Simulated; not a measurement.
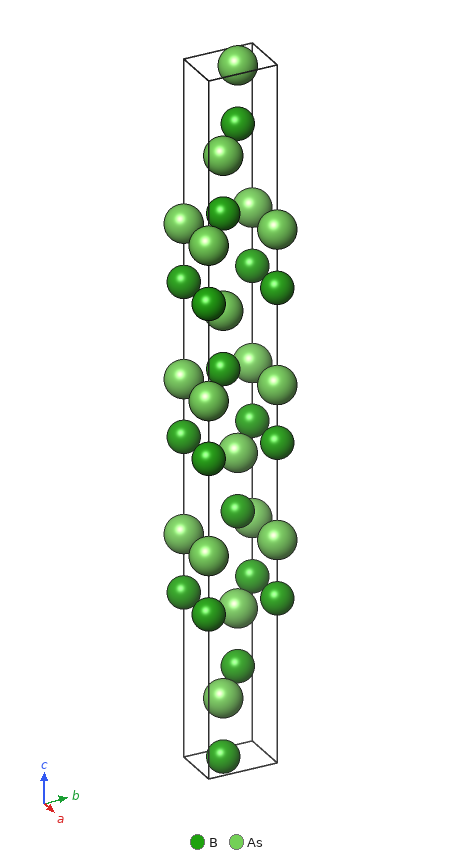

The image is a spheres-only drawing of a crystal, viewed slightly off an axis. The conventional unit cell is drawn as a box. Cell: a = 3.39 Å, b = 3.39 Å, c = 25.13 Å, α = 90.00°, β = 90.00°, γ = 120.00°.

Starting structure: a structure type filled with these elements by a generator (whether the compound takes this form wasn't checked). Earlier steps of the study may have refined or changed the cell and positions. An electronic-structure calculation with the program was run on it.

What structure is drawn here?

The stoichiometry is BAs. It belongs to space group R3m (No. 160) and has a rhombohedral (trigonal R) lattice. Counting shared atoms by their share gives 9 B, 9 As, or 18 atoms. B is surrounded by four As in a tetrahedral arrangement at about 2.1 Å. Each As atom has four B in a tetrahedral arrangement at about 2.1 Å around it.

Calculation details: DFT PBE, scalar-relativistic, plane waves, PAW; a kinetic-energy cutoff of 420 eV, k-points about 0.18 Å⁻¹ apart, Gaussian smearing of 0.02 eV, no spin polarisation.

What is the electronic character?

A semiconductor at this level, with a gap of 1.21 eV, indirect.

What are the atomic charges by Bader's partition?

B +0.12 e; As -0.12 e.

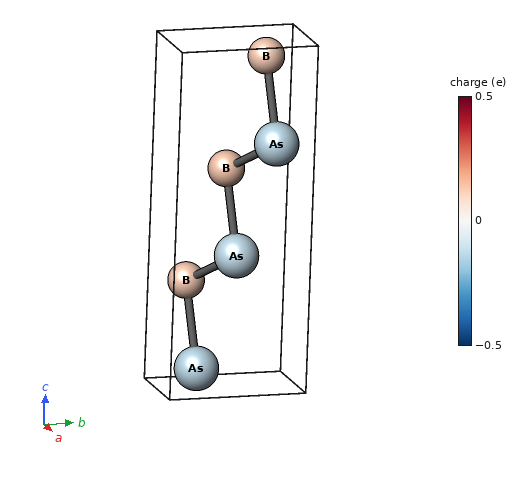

The atoms coloured by those charges. The run's cell of 6 atoms is drawn in a reduced setting, so axes and origin can differ from the first picture.

Is the structure in equilibrium?

Yes. All forces vanish to within 0.01 eV/Å. The pressure is 0.0 GPa, close to zero.

Time and hardware: the PBE single point behind this (6 atoms in its input) needed 4.9 min of wall time on one thread of Arm Neoverse V2, with a peak memory of 1.2 GiB. Command: `dft run input.yaml --threads 1 --pin off --max-ram 2560MiB --backend cpu --events-out ev --progress --plain --runs-dir out`. The host was shared, so the time is rough. The program was a development build.
